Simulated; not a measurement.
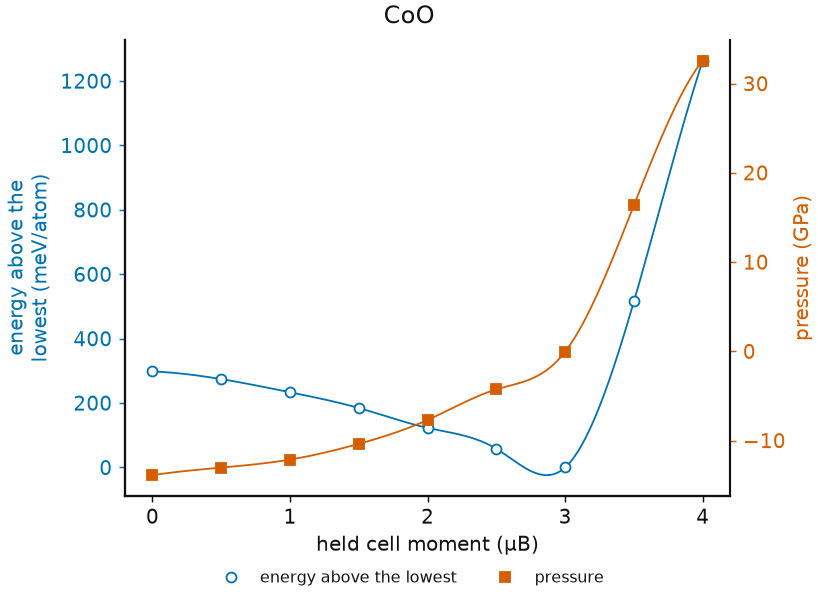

The plot gives the computed energy above the lowest and pressure against held cell moment for CoO, space group Pm-3m (No. 221) (cell built by us, not taken from a database).

Structure:
```
CELL_PARAMETERS angstrom
2.61615 0.00000 0.00000
0.00000 2.61615 0.00000
0.00000 0.00000 2.61615
ATOMIC_POSITIONS crystal
Co 0.00000 0.00000 0.00000
O 0.50000 0.50000 0.50000
```

How it was computed, with an electronic-structure code: fixed-spin-moment curve at fixed atoms: the total collinear moment of the cell is held, energies count from the lowest point of the curve, pressure is positive in compression; plane-wave DFT of a periodic cell. Level: PBE, collinear spin.

cell charge 0 e; exact exchange fraction 0; potentials PAW default; wave cutoff 420 eV; k mesh 16x16x16; k shift none; occupation rule Gaussian; occupation width 0.1 eV.

> Where is the energy above the lowest lowest, and are there other minima?

The lowest computed point is at held cell moment 3.0 μB (0 meV/atom), in a single well.

> Read off the course of the pressure.

It rises from −13.9 GPa at held cell moment 0.0 μB to 32.6 GPa at 4.0 μB, and changes sign near 3.0 μB.

Limits of the calculation: one run started without moments.

Run times: 9 timed runs behind this (PBE single point; inputs of 2 atoms) took 3.1 to 7.9 s of wall time each (median 6.6 s), on one thread of Arm Neoverse V2. Launch command: `dft run input.yaml --threads 1 --pin off --max-ram 2560MiB --backend cpu --events-out ev --progress --plain --runs-dir out`. The hosts were shared, so the times are rough. The program was a development build.
